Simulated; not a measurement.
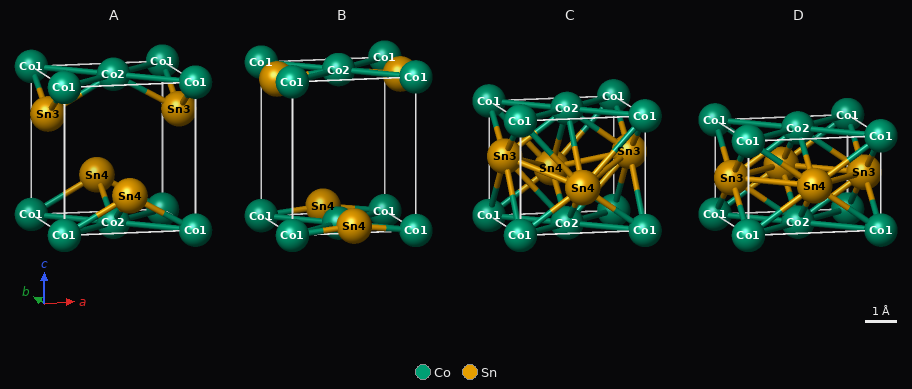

4 geometries from one relaxation of solid CoSn (a generated structure, set up in P4/nmm) (coarse preliminary run), in shuffled order. Style: ball-and-stick. Shown: the cell of the calculation, slightly off an axis.

Level of theory: DFT PBE, scalar-relativistic, plane waves, PAW. (plane-wave cutoff 420 eV; k-point mesh 4 × 4 × 4; occupations gaussian; smearing width 0.1 eV; collinear spin; cell and atoms relaxed; force threshold 0.04 eV/Å; at most 70 steps)

Order the frames from highest to lowest energy.

B, A, C, D. They are steps 0, 6, 12, 18, at +10.699 eV per cell of the calculation, +1.777 eV per cell of the calculation, +0.567 eV per cell of the calculation relative to the last. The largest moves relative to the cell, 1.41 Å, are those of Sn3 and Sn4. Sn3 goes along −c. Co stays in place. The volume changes by −29.3 %, with a = b 4.154 → 4.458 Å (+7.3 %), c 5.075 → 3.116 Å (−38.6 %). Near-neighbour distances that change, for instance: Co1–Sn3 5.273 → 2.722 Å, Sn3–Sn4 5.474 → 3.152 Å, Sn3–Sn3 5.075 → 3.116 Å, Co1–Sn3 (another image) 2.090 → 2.718 Å. Bond angles that change, for instance: Sn3–Co2–Sn3 167.5° → 110.2°, Co1–Sn4–Co1 167.5° → 110.2°, Sn3–Co2–Sn4 90.7° → 109.1°. The space group (tolerance 0.01 Å) goes from P4/nmm (No. 129) to P4/mmm (No. 123). After 17 accepted moves (18 points after the start) the energy has fallen by 10.699 eV per cell of the calculation. The largest force component goes from 3.6 to 0.01 eV/Å. The pressure goes from 68.84 to 0.21 GPa. At 1 point the geometry stayed and the basis and grid were re-selected for the new cell (energy shift of 3.5 meV per cell of the calculation at most each time). The program noted that the starting moments weren't kept. The run may lie on a higher electronic state than the lowest, so the end point isn't shown to be the ground-state structure.

Limits of the set-up: the k-point mesh may be coarse for a cell with partly filled bands.

The PBE cell relaxation behind this (4 atoms in its input) took 20 min of wall time on one thread of Intel Xeon at 2.5 GHz (Skylake/Cascade Lake), with a peak memory of 0.43 GiB. Launch command: `dft run input.yaml --threads 1 --pin off --max-ram 2560MiB --backend cpu --events-out ev --progress --plain --runs-dir out`. The host was shared, so the time is rough. The program was a development build.
